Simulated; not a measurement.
# Density-of-states calculation of Ta (part 2 of 2)

The same run, continued: Ta (P-1, 12 atoms in the cell); DFT PBE, scalar-relativistic, plane waves, PAW, no spin polarisation; cutoff 420 eV, 6×5×6 k-mesh, Gaussian smearing of 0.1 eV. The structure was made by a generator; it need not be a known phase. It belongs to a series of runs on one base structure; here: atoms packed at random at 1.16 times the crystal's volume, relaxed.

Geometry of the input (Å; fractional positions):
```
5.7183  0.6541  -0.0344
0.6987  7.1531  0.4768
-0.0012  0.5666  5.5584
Ta 0.9491  0.5683  0.6542
Ta 0.2336  0.9015  0.3035
Ta 0.0750  0.5693  0.1537
Ta 0.4491  0.5683  0.6542
Ta 0.7905  0.2362  0.5045
Ta 0.2905  0.2362  0.5044
Ta 0.3987  0.2364  0.0033
Ta 0.7336  0.9015  0.3035
Ta 0.1254  0.9012  0.8046
Ta 0.6254  0.9012  0.8047
Ta 0.8987  0.2364  0.0033
Ta 0.5750  0.5693  0.1537
```

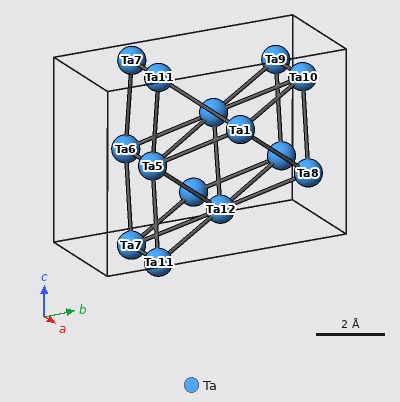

**Figure 1.** The structure as given in the input (ball-and-stick view of the cell of the calculation, seen slightly off an axis; atoms are numbered from 1 in the order of the input). An atom can appear more than once, as a periodic image.

### Output, continued
```
  k-point 2: bands = ["-49.1723", "-49.1280", "-49.1120", "-49.1005", "-49.0934", "-49.0930", "-49.0849", "-49.0834", "-49.0819", "-49.0564", "-49.0521", "-49.0417", "-16.2160", "-16.1644", "-16.1369", "-16.1307", "-16.0933", "-16.0736", "-16.0455", "-16.0260", "-16.0165", "-15.9330", "-15.8701", "-15.8058", "-15.7816", "-15.7530", "-15.6859", "-15.6812", "-15.6110", "-15.5543", "-15.5458", "-15.5077", "-15.5026", "-15.4706", "-15.4328", "-15.4302", "-15.3897", "-15.3805", "-15.3714", "-15.3272", "-15.2994", "-15.2789", "-15.2588", "-15.2513", "-15.2461", "-15.2091", "-15.1683", "-15.1641", "11.0348", "12.9758", "13.8830", "14.0396", "14.0453", "14.2300", "14.3293", "14.5901", "14.9148", "15.0787", "15.0926", "15.3766", "15.6646", "15.7957", "15.9139", "16.3387", "16.5204", "16.5445", "16.6439", "16.6904", "16.8852", "17.0328", "17.1171", "17.1424", "17.5086", "17.6152", "17.6397", "17.7767", "18.0149", "18.0907", "18.2622", "18.3303", "18.5951", "18.6845", "19.3749", "19.4436", "19.7628", "20.1562"]
  k-point 91: bands = ["-49.1436", "-49.1369", "-49.1264", "-49.1170", "-49.0903", "-49.0900", "-49.0758", "-49.0739", "-49.0665", "-49.0639", "-49.0585", "-49.0570", "-16.1409", "-16.1310", "-16.0996", "-16.0767", "-16.0521", "-16.0409", "-16.0190", "-15.9918", "-15.8623", "-15.7942", "-15.7796", "-15.7284", "-15.7258", "-15.7249", "-15.6714", "-15.6640", "-15.6552", "-15.6200", "-15.6036", "-15.5717", "-15.5549", "-15.5216", "-15.4833", "-15.4505", "-15.4425", "-15.4100", "-15.3921", "-15.3861", "-15.3776", "-15.3568", "-15.3039", "-15.3017", "-15.2638", "-15.2522", "-15.2230", "-15.2212", "12.3339", "12.6261", "13.0604", "13.5465", "14.6479", "14.7741", "15.0677", "15.1902", "15.1994", "15.2492", "15.3847", "15.4821", "16.0063", "16.0477", "16.3091", "16.4375", "16.5623", "16.7158", "16.7380", "16.7683", "17.2247", "17.3121", "17.3288", "17.4603", "17.6374", "17.6835", "17.8472", "17.9157", "18.0246", "18.0673", "18.2524", "18.4092", "18.5459", "18.8572", "19.1176", "19.2366", "19.4152", "19.6005"]
--- Löwdin populations: 12 sites ---
  site symbol       q [e]
     0     Ta     12.8841
     1     Ta     12.9140
     2     Ta     12.8841
     3     Ta     12.8841
     4     Ta     12.9139
     5     Ta     12.9139
     6     Ta     12.9157
     7     Ta     12.9139
     8     Ta     12.9157
     9     Ta     12.9157
    10     Ta     12.9157
    11     Ta     12.8841
  spilling = 0.007341 (of n_electrons = 156.000000)
```

### File populations.tsv
```
# site	symbol	l	j	q
# orbitals = lowdin
# n_electrons = 156.000000
# spilling = 0.007341
0	Ta	0_5S	-	1.952493
0	Ta	0_6S	-	0.880106
0	Ta	1_5P	-	5.981521
0	Ta	2_5D	-	4.069962
1	Ta	0_5S	-	1.952366
1	Ta	0_6S	-	0.878843
1	Ta	1_5P	-	5.979759
1	Ta	2_5D	-	4.102995
2	Ta	0_5S	-	1.952493
2	Ta	0_6S	-	0.880108
2	Ta	1_5P	-	5.981520
2	Ta	2_5D	-	4.069981
3	Ta	0_5S	-	1.952492
3	Ta	0_6S	-	0.880108
3	Ta	1_5P	-	5.981520
3	Ta	2_5D	-	4.069970
4	Ta	0_5S	-	1.952366
4	Ta	0_6S	-	0.878841
4	Ta	1_5P	-	5.979761
4	Ta	2_5D	-	4.102967
5	Ta	0_5S	-	1.952368
5	Ta	0_6S	-	0.878844
5	Ta	1_5P	-	5.979762
5	Ta	2_5D	-	4.102928
6	Ta	0_5S	-	1.952212
6	Ta	0_6S	-	0.877508
6	Ta	1_5P	-	5.979642
6	Ta	2_5D	-	4.106323
7	Ta	0_5S	-	1.952367
7	Ta	0_6S	-	0.878842
7	Ta	1_5P	-	5.979761
7	Ta	2_5D	-	4.102965
8	Ta	0_5S	-	1.952211
8	Ta	0_6S	-	0.877507
8	Ta	1_5P	-	5.979640
8	Ta	2_5D	-	4.106324
9	Ta	0_5S	-	1.952211
9	Ta	0_6S	-	0.877503
9	Ta	1_5P	-	5.979640
9	Ta	2_5D	-	4.106325
10	Ta	0_5S	-	1.952212
10	Ta	0_6S	-	0.877506
10	Ta	1_5P	-	5.979643
10	Ta	2_5D	-	4.106298
11	Ta	0_5S	-	1.952493
11	Ta	0_6S	-	0.880106
11	Ta	1_5P	-	5.981520
11	Ta	2_5D	-	4.069967
```

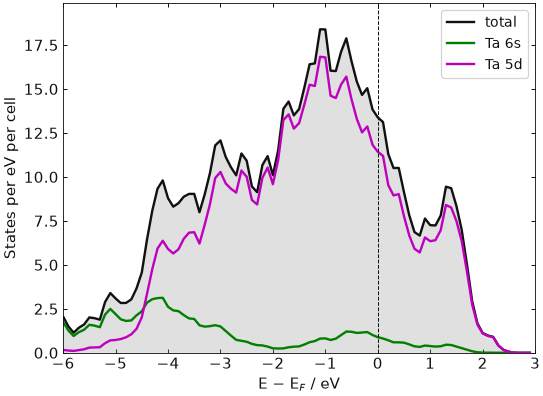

**Figure 2.** Density of states (projected on Löwdin-orthogonalised atomic shells), with energies from the Fermi level. There are states at the Fermi level: a metal at this level of theory.

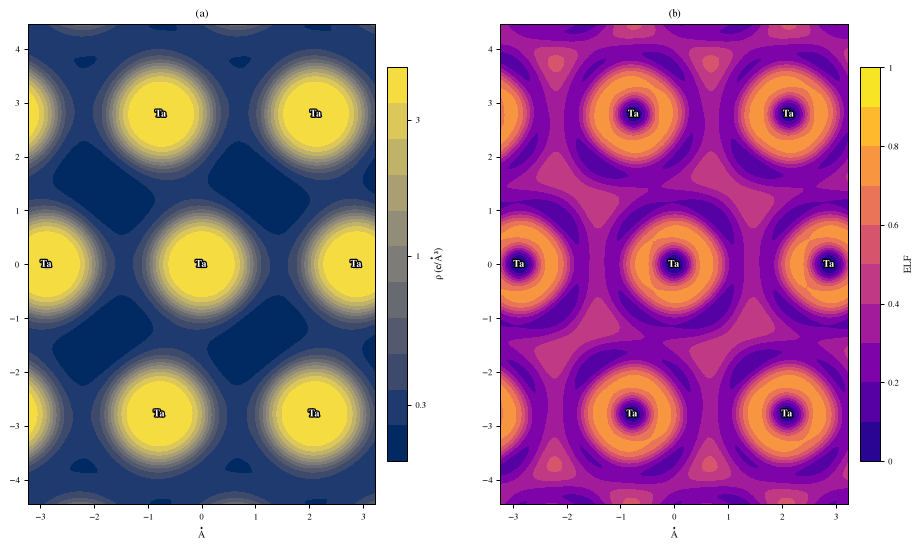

**Figure 3.** (a) valence electron density; (b) electron localisation function on the (011) plane of the calculation cell. Ta–Ta (2.88 Å): the density is about 0.31 e/Å³ at the midpoint; the ELF is about 0.35 at the midpoint (no shared electron pair). Ta–Ta (2.88 Å): the density is about 0.31 e/Å³ at the midpoint; the ELF is about 0.35 at the midpoint; no localised pair between them. Away from the nuclei the density in this plane falls to 0.19 e/Å³ at its lowest. The strong features right at Ta lie inside the PAW spheres (semicore, d or f shells) and say nothing about bonding. In a PAW calculation such maps are meaningful between the atoms, not at the nuclei.

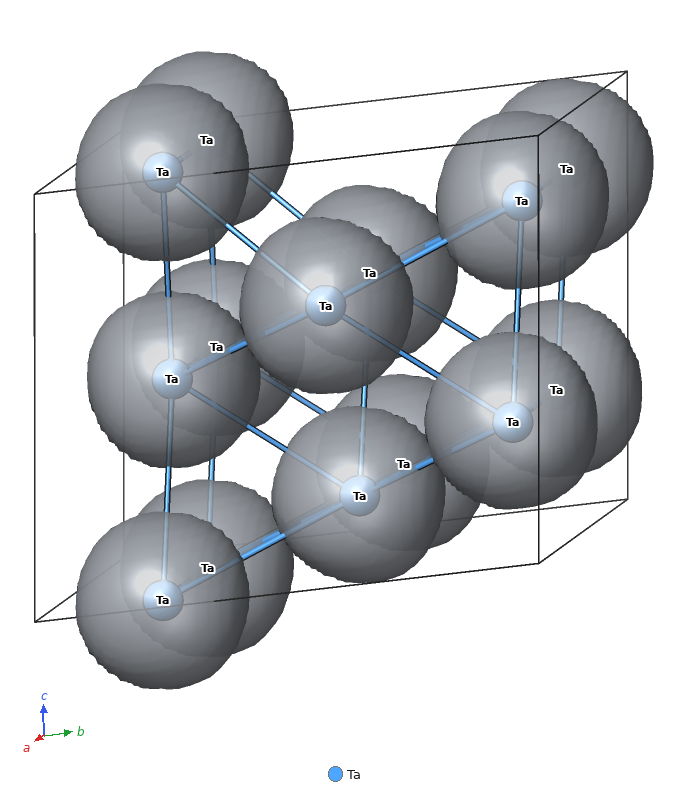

**Figure 4.** Isosurface of the valence electron density at 0.4 e/Å³ (grey), seen slightly off an axis. Sticks mark near contacts. The outline is the calculation cell. At this value the density breaks into separate islands; it holds about 75 % of the electrons treated as valence (semicore included). It is pinched off along the Ta–Ta (2.86 Å), Ta–Ta (2.90 Å), Ta–Ta (2.95 Å) and Ta–Ta (3.00 Å) contacts. On the grid the lowest density along these lines, outside the cores, is 0.3 e/Å³ (Ta–Ta, 2.86 Å), 0.29 e/Å³ (Ta–Ta, 2.90 Å), 0.28 e/Å³ (Ta–Ta, 2.95 Å) and 0.27 e/Å³ (Ta–Ta, 3.00 Å).

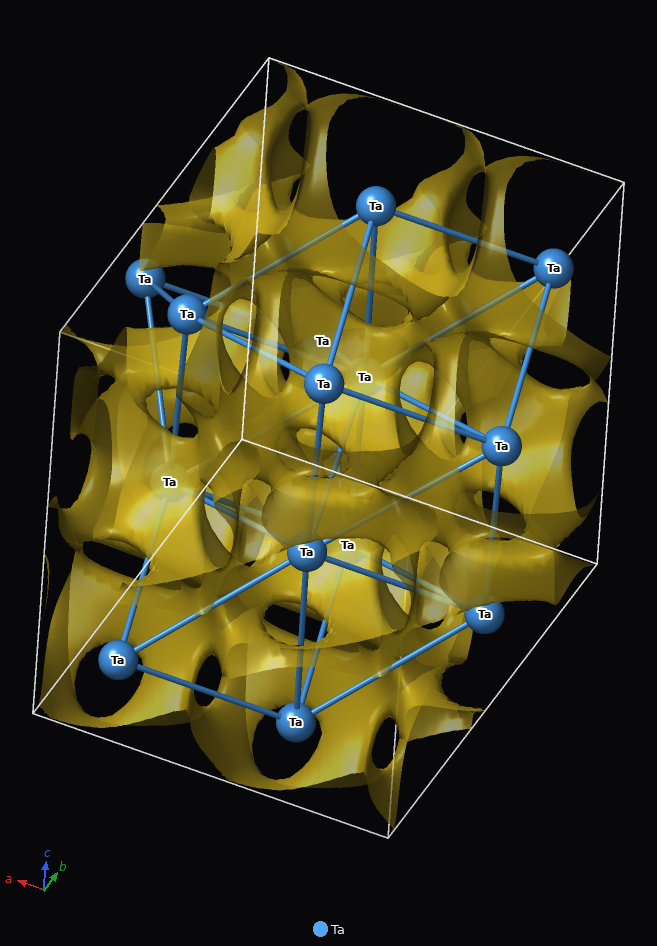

**Figure 5.** Isosurface of the ELF at 0.4 (yellow), seen at an oblique angle. Only the valence region is drawn (cores and ρ < 0.01 e/Å³ removed). Sticks mark near contacts. The outline is the calculation cell. Values along some short contacts: Ta–Ta (2.86 Å): the ELF is about 0.30 at the midpoint (no localised pair between them). Ta–Ta (2.90 Å): the ELF is about 0.30 at the midpoint (no shared electron pair).

### Key numbers

| quantity | value |
| --- | --- |
| outcome | converged |
| space group (tolerance 0.01 Å) | P-1 (2) |
| electrons treated | 156 |
| free energy | −119185.5813 eV |
| Fermi energy | 18.189 eV |
| gap on the k-point mesh | none (metallic) |
| pressure | 0.25 GPa |
| largest force (length of the vector) | 0.051 eV/Å |
| hardware | 2 threads of Intel Xeon @ 2.50GHz (Skylake/Cascade Lake), 189 GiB of memory available, shared host |
| wall time | 3.2 min (CPU time 6.2 min) |
| peak memory | 1.4 GiB |

### Remarks

Spin–orbit coupling is left out, which matters for Ta.
